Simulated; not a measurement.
LiTa4O

Input file:

```
crystal:
  lattice:
    - [4.6956860905, 0.0, 0.0]
    - [-2.3478430453, 4.0665834426, 0.0]
    - [0.0, 0.0, 5.3552488831]
  atoms:
    - { symbol: Li, position: [0.0, 0.0, 0.5] }
    - { symbol: Ta, position: [0.3333333333, 0.6666666667, 0.746552802] }
    - { symbol: Ta, position: [0.3333333333, 0.6666666667, 0.253447198] }
    - { symbol: Ta, position: [0.6666666667, 0.3333333333, 0.746552802] }
    - { symbol: Ta, position: [0.6666666667, 0.3333333333, 0.253447198] }
    - { symbol: O, position: [0.0, 0.0, 0.0] }
basis:
  ecutwfc: 420
kpoints:
  mp_grid: { grid: [12, 12, 8] }
hamiltonian:
  xc: pbe
scf:
  occupations: { method: gaussian, width: 0.1 }
output:
  forces: true
  stress: true
  eigenvalues: true
  write_density: true
  write_potential: true
  elf: true
  volumetric_format: npy
relax:
  adjacent_minimum: "off"
  f_tol: 0.01
  max_steps: 80
  cell: { stress_tol: 0.05 }
```

Command:

```sh
dft run input.yaml --threads 1 --pin off --max-ram 2560MiB --backend cpu --events-out ev --progress --plain --runs-dir out
```

Below, planes, directions and counts refer to the conventional cell (a = 4.69 Å, b = 4.69 Å, c = 5.37 Å, α = 90.00°, β = 90.00°, γ = 120.00°).

The fields are those of the run's last geometry, not of the input's.

Space group P6/mmm; a structure generated by program, which may or may not match a known phase; computed without spin polarisation.

These are results of DFT PBE, scalar-relativistic, plane waves, PAW, not measurements.

In a PAW calculation such maps are meaningful between the atoms, not at the nuclei.

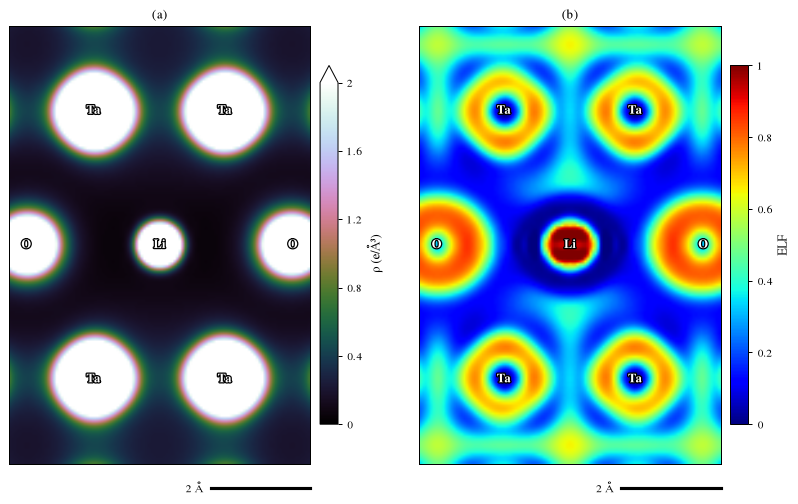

Figure 1. (a) valence electron density; (b) electron localisation function on the (110) plane of the conventional cell.

Question: What does the map show?

Answer:
- Atoms in the plane: Li, Ta and O.
- Ta–Ta (2.64 Å): ρ at the midpoint is about 0.44 e/Å³; the ELF is about 0.35 at the midpoint.
- Li–O (2.69 Å): the density is about 0.09 e/Å³ at the midpoint, with its minimum of 0.06 e/Å³ about 1.1 Å from Li; the ELF is about 0.20 at the midpoint and 0 at its lowest between the atoms (no shared electron pair shows on this line).
- Ta–O (3.03 Å): ρ at the midpoint is about 0.13 e/Å³; the ELF is about 0.10 at the midpoint: no shared electron pair shows on this line.
- Between the atoms the lowest density in this plane is 0.05 e/Å³.
- The features right at Li and Ta lie inside the PAW spheres, where the map follows smoothed inner orbitals and isn't to be read closely.

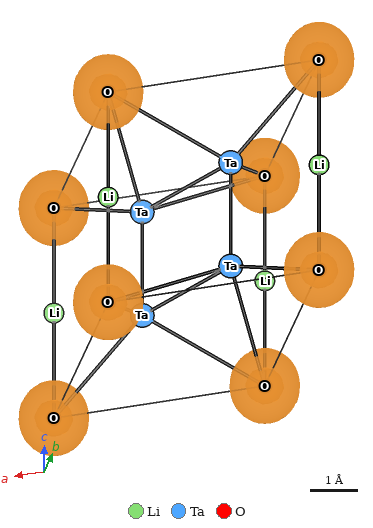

Figure 2. Isosurface of the electron localisation function at 0.75 (orange), seen at an oblique angle. Only the valence region is drawn (cores and ρ < 0.01 e/Å³ removed). Sticks mark near contacts.

Question: Identify the bonds, lone pairs and shells in this picture.

Answer: At this value the surface marks out one region wrapped around O (its valence shell), counted in one cell of 6 atoms. Any copies at cell faces, edges or corners count once.

Question: Does the calculation make it a metal, or give it a gap?

Answer: It has no gap at the Fermi level in this calculation; for some compounds with open d or f shells that is a failure of the functional, or of the magnetic order tried, and not a property.

The PBE cell relaxation behind this (6 atoms in its input) took 97 s of wall time on one thread of Arm Neoverse V2, with a peak memory of 0.54 GiB. The host was shared with other jobs. The program was a development build.
